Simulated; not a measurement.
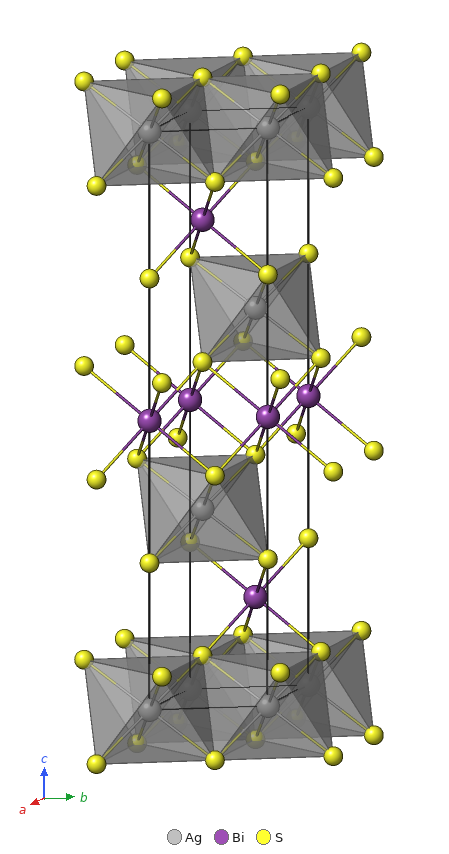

Polyhedral drawing of the structure, looking slightly off an axis. The frame is the conventional unit cell; atoms at its boundary are shown with their periodic copies. Some neighbours outside the box are added.

AgBiS2, α-NaFeO₂ type, space group R-3m (No. 166), a = 3.887 Å, b = 3.887 Å, c = 19.007 Å, α = 90.00°, β = 90.00°, γ = 120.00°. The structure was taken from a structure type filled with these elements by a generator (whether the compound takes this form wasn't checked). The cell was then strained or its atoms displaced on purpose. It was the input of a calculation with the program.

This one geometry was computed with an electronic-structure code (DFT, plane waves, PAW) at three levels of theory: PBE, HSE06 and r2SCAN. It was relaxed with r2SCAN and then strained.

How does the band gap change with the level of theory?

PBE: a gap of 0.61 eV, indirect; r2SCAN: a gap of 0.93 eV, indirect; HSE06: a gap of 1.23 eV, indirect.

Collect the results in a table.

| level | cutoff (eV) | k-mesh of the run's cell | gap (eV) | pressure (GPa) |
| --- | --- | --- | --- | --- |
| PBE | 420 | 8×8×8 | 0.61 | 7.1 |
| HSE06 | 420 | 6×6×6 | 1.23 | 5.7 |
| r2SCAN | 500 | 8×8×8 | 0.93 | 6.0 |

Gaps are taken on the k-mesh or band path of each run.

Wall time of the runs with 4 atoms in the input: PBE single point, 3.3 s; r2SCAN single point, 7.5 s; HSE06 single point, 3.5 min. They ran on 4 threads (processor not recorded). The times give a sense of scale, and aren't a controlled comparison. The program was a development build.
